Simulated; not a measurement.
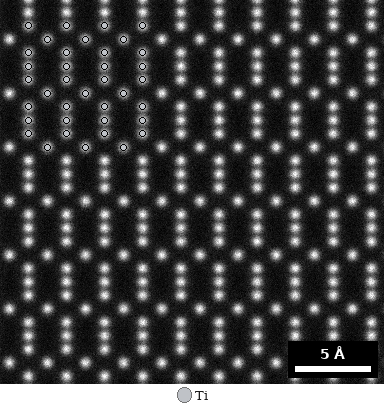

HAADF-like image of Ti (Pm-3n, No. 223) along [110]. Simulation: incoherent imaging, intensity Z^1.7 per atom, probe width 0.51 Å, thin sample. The probe carries 25 % of its weight in a tail 2.5 times as wide. The display is stretched by a gamma of 0.8; percentages refer to the linear signal. Shot noise was added. Atomic positions: the end point of a relaxation with DFT, PBEsol, plane waves (420 eV) with PAW, scalar-relativistic; the starting structure was generated, so it need not be a known form of this composition.

Coloured dots in one corner mark the columns of the model.

Question: Describe what the image shows.

Answer: The columns repeat on a rectangular net of 2.56 × 3.62 Å (plane group p2mm). All columns are alike (Ti). The shortest distance between visible columns is 0.90 Å in projection. Along the beam the structure repeats every 7.24 Å (by the cell; the image doesn't show it).

The PBEsol relaxation behind this (8 atoms in its input) took 8.8 s on 4 threads of AMD EPYC 7R43 (Zen 3), with a peak memory of 0.6 GiB. The host was shared, and the program was a development build.
